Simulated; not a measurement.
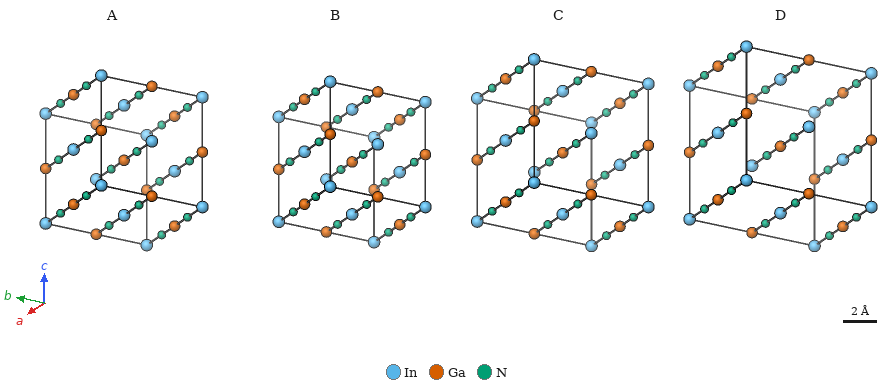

4 geometries from one relaxation of crystalline InGaN$_{2}$ (a generated structure, set up in Fmmm) (coarse preliminary run), in shuffled order. The picture is a ball-and-stick view of the conventional cell (4 times the calculation's cell), seen from a free direction. Lengths and directions refer to the drawn axes.

These are results of an electronic-structure code, DFT PBE, scalar-relativistic, plane waves, PAW, not measurements. (plane-wave cutoff 420 eV; k-point mesh 4 × 4 × 4; occupations gaussian; smearing width 0.1 eV; no spin polarisation; cell and atoms relaxed; force threshold 0.04 eV/Å; at most 70 steps)

**Order the frames from highest to lowest energy.**

B, A, C, D. They are steps 0, 2, 8, 14, at +1468 meV per atom, +145 meV per atom, +29.1 meV per atom relative to the last. After 11 accepted moves (14 points after the start) the energy has fallen by 1468 meV per atom. Largest force component: 21 eV/Å at the start, 0.0039 eV/Å at the end. Pressure: 55.61 GPa at the start and 0.05 GPa at the end. At 3 points the geometry stayed and the basis and grid were re-selected for the new cell (energy shift of 37.1 meV per atom at most each time). The largest moves relative to the cell, 0.14 Å, are those of N atoms. In and Ga stay in place. The volume changes by +85.2 %, with a 6.474 → 7.170 Å (+10.8 %), b 6.706 → 8.801 Å (+31.2 %), c 6.979 → 8.891 Å (+27.4 %). Some distances before and after: Ga–N 1.404 → 1.698 Å, In–N 1.833 → 1.887 Å. The space group stays Fmmm (No. 69). The run took 40 s on 1 thread of Arm Neoverse V2, on a shared host, peak memory 0.42 GiB.
